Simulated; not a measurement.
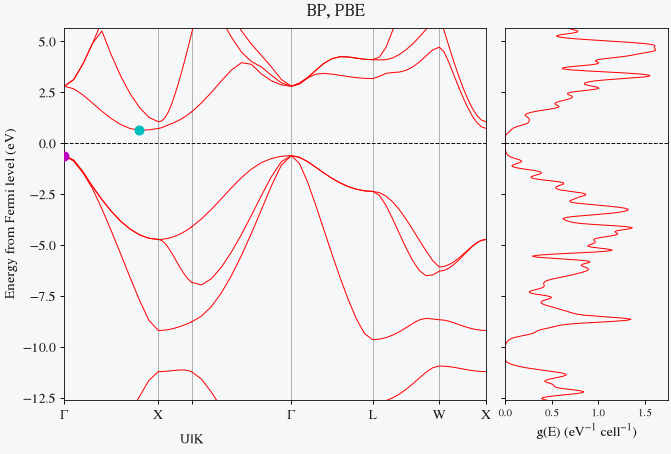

Band structure and density of states of BP, space group F-43m (No. 216), 2 atoms in the cell, zincblende type. Method: DFT, PBE, plane waves, PAW, no spin polarisation, 10×10×10 k mesh, 420 eV cutoff. Energies are counted from the Fermi level. The curve is built from the levels of the k mesh with Gaussians 0.3 eV wide, which also blur the band edges.

The material is gapped. The gap along this path is 1.24 eV and indirect, from the valence-band top at Γ to the conduction-band bottom between Γ and X; the smallest direct gap is 3.41 eV, at Γ. Three bands meet at the valence-band top at Γ: it is triply degenerate (spin aside). The top valence band spans 5.5 eV and the lowest conduction band 4.1 eV. The direct gaps are 10.80 eV at W, 3.41 eV at Γ and 5.54 eV at L.

The PBE band structure behind this (2 atoms in its input) needed 0.71 s of wall time on 4 threads of Arm Neoverse V1, with a peak memory of 0.27 GiB. The host was shared, and the program was a development build.
